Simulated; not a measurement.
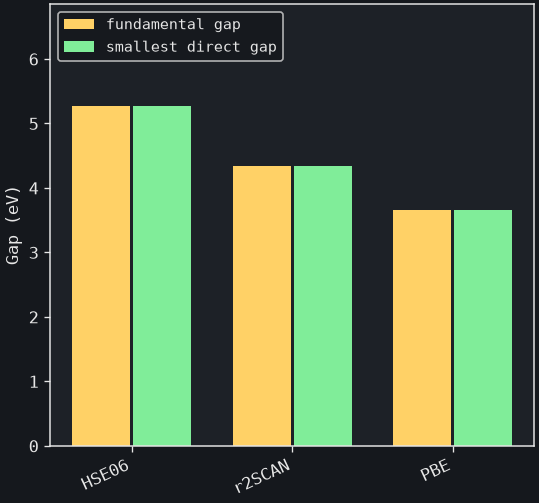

Gaps of MgO, space group F-43m, 2 atoms in the cell, zincblende type, at several levels of theory on one cell (plane waves and PAW; edges over the mesh and the special points).

### How does the gap depend on the level, and does its kind change?

In rising order: PBE 3.66 eV, r2SCAN 4.34 eV and HSE06 5.27 eV. It is direct at every level.

Timing: 3 timed runs behind this (inputs of 2 atoms) took 1.9 to 27 s of wall time each, on 2 threads (processor not recorded). The program was a development build.
